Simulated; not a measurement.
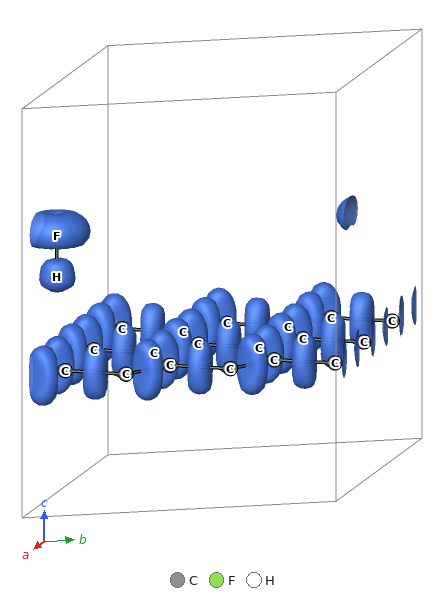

Figure. HC$_{18}$F (slab). Isosurface of the electron localisation function at 0.8 (blue), seen slightly off an axis. Core shells and regions of very low density are left out. Sticks mark near contacts.

All numbers below come from an electronic-structure code, DFT PBE-D3(BJ), scalar-relativistic, plane waves, PAW.

In a PAW calculation such maps are meaningful between the atoms, not at the nuclei.

Q: Identify the bonds, lone pairs and shells in this picture.

A: The surface consists of 27 regions between bonded C–C atoms (shared pairs), one region around a hydrogen nucleus and one region wrapped around F (its valence shell), counted in one cell of 20 atoms. Counts are for one cell; the picture repeats the cell along the surface.

Values along some short contacts:
F–H (0.94 Å): the ELF climbs to about 0.95 towards the hydrogen, as it does in any bond to H: an ordinary covalent bond to hydrogen. C–C (1.41 Å): the ELF peaks at about 0.95 between the atoms, as expected for localised, covalent bonding.

The PBE-D3(BJ) relaxation behind this (20 atoms in its input) took 4.1 min of wall time on one thread of Arm Neoverse V1, with a peak memory of 0.71 GiB. The host was shared with other jobs. The program was a development build.
